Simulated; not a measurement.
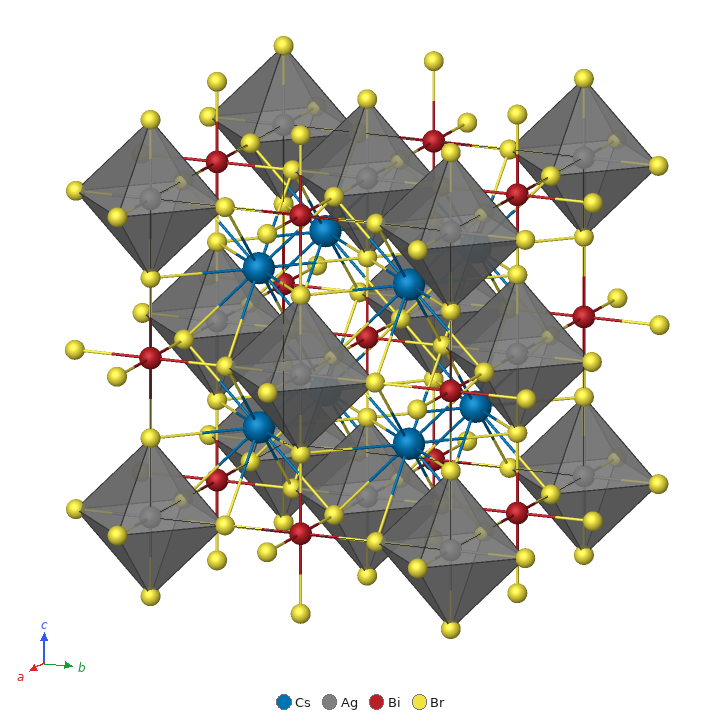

This polyhedral model is shown slightly off an axis. The lines enclose the conventional unit cell; boundary atoms appear with their images. Some neighbours outside the box are added.

Cs2AgBiBr6, double perovskite (elpasolite, K₂NaAlF₆ type), space group Fm-3m (No. 225), a = 11.345 Å, b = 11.345 Å, c = 11.345 Å, α = 90.00°, β = 90.00°, γ = 90.00°. Source of the structure: a structure type filled with these elements by a generator (whether the compound takes this form wasn't checked). Earlier steps of the study may have refined or changed the cell and positions. It was run through an electronic-structure code as a DFT input.

This one geometry was computed with an electronic-structure code (DFT, plane waves, PAW) at six levels of theory: PBE, HSE06, PBE0, LC-wPBE, r2SCAN and dielectric-dependent PBE0 (fraction 1/eps_inf of PBE). It was relaxed beforehand with r2SCAN.

Q: How does the band gap change with the level of theory?

A: PBE: a gap of 1.28 eV, indirect; r2SCAN: a gap of 1.67 eV, indirect; HSE06: a gap of 2.15 eV, indirect; dielectric-dependent PBE0 (fraction 1/eps_inf of PBE): a gap of 2.49 eV, indirect; PBE0: a gap of 2.82 eV, indirect; LC-wPBE: a gap of 6.59 eV, indirect.

Q: Collect the results in a table.

A:
| level | cutoff (eV) | k-mesh of the run's cell | gap (eV) | pressure (GPa) |
| --- | --- | --- | --- | --- |
| PBE | 420 | 4×4×4 | 1.28 | 0.8 |
| HSE06 | 420 | 2×2×2 | 2.15 | 0.5 |
| PBE0 | 420 | 2×2×2 | 2.82 | 0.4 |
| LC-wPBE | 420 | 2×2×2 | 6.59 | -0.3 |
| r2SCAN | 500 | 4×4×4 | 1.67 | 0.0 |
| dielectric-dependent PBE0 (fraction 1/eps_inf of PBE) | 420 | 2×2×2 | 2.49 | 0.6 |

Gaps are taken on the k-mesh, the band path or extra points of each run.

Run times: 6 timed runs behind this (inputs of 10 atoms) took 7.7 s to 2.1 min of wall time each (median 60 s), on 4 threads of Arm Neoverse V2. Of these: r2SCAN single point, 7.7 s; PBE band structure, 9.5 s; LC-wPBE single point, 38 s; HSE06 single point, 82 s; PBE0 single point, 85 s. Launch command: `dft run input.yaml --threads 4 --pin off --max-ram 7372MiB --backend cpu --events-out ev --progress --plain --runs-dir out`. The times give a sense of scale, and aren't a controlled comparison. The hosts were shared, and the program was a development build.
